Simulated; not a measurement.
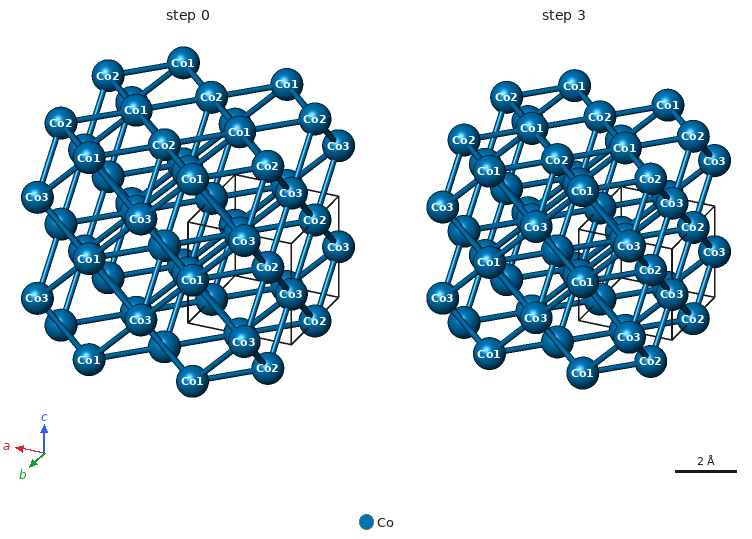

The structure of a crystal of Co (a generated structure, set up in Pm-3m) (coarse preliminary run) before (left) and after (right) a relaxation, at one scale.

The picture is a ball-and-stick view of the cell of the calculation, repeated 2 × 2 × 2 with one cell outlined, seen from a free direction.

Method: DFT PBE, scalar-relativistic, plane waves, PAW. Settings: plane-wave cutoff 420 eV; k-point mesh 4 × 4 × 4; occupations gaussian; smearing width 0.1 eV; collinear spin; cell and atoms relaxed; force threshold 0.04 eV/Å; at most 70 steps.

Question: Describe what moved and what it gained.

Answer: Over 2 accepted moves (3 points after the start) the energy falls by 1.382 eV per cell of the calculation. All forces vanish by symmetry, so only the cell relaxes. Pressure: −22.81 GPa at the start and −0.01 GPa at the end. The SCF was repeated once at an unchanged geometry on a basis and grid sized afresh for the cell, which shifted the energy by 10.1 meV per cell of the calculation at most. No atom moves by more than 0.005 Å relative to the cell. Cell: a = b = c 3.782 → 3.413 Å (−9.7 %). Volume −26.5 %. Among the contacts that change: Co1–Co2 2.674 → 2.414 Å. The space group stays Pm-3m (No. 221). The run took 12 s on 1 thread of Arm Neoverse V1 (shared host), peak memory 0.3 GiB.

Limits of the set-up: the k-point mesh may be coarse for a cell with partly filled bands.
